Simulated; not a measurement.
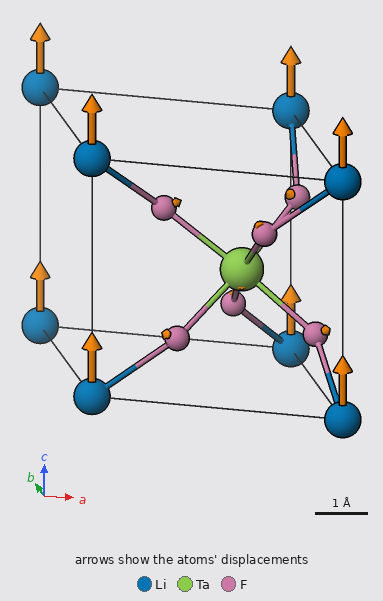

Phonons of crystalline LiTaF6 (a generated structure), at the zone centre. The optical levels lie at 105 (×2), 117, 175, 180 (×2), 183, 210 (×2), 218 (×2), 240, 272 (×2), 310, 523 (×2), 557 (×3), 661 cm⁻¹. One mode is drawn. The orange arrows are the displacements of the atoms (eigenvector over the root of the mass), of arbitrary overall length and sign. Style: ball-and-stick. Shown: the cell of the calculation, slightly off an axis.

Computed with DFT PBE, scalar-relativistic, plane waves, PAW. Set-up: plane-wave cutoff 420 eV; k-point mesh 6 × 6 × 6; occupations fixed; no spin polarisation.

Frequencies are those without the non-analytic (LO–TO) term.

Question: Which of these frequencies is the drawn mode's?

Answer: The level at 240 cm⁻¹. This is a non-degenerate mode, optical level 8 of 13, counted from below (close levels taken together). The kinetic energy is shared as Li 56 %, F 32 %, Ta 12 %.

Timing: the PBE phonon run behind this needed 9.6 min on 4 threads of Arm Neoverse V1, with a peak memory of 1.9 GiB. The host was shared, so the time is rough. The program was a development build.
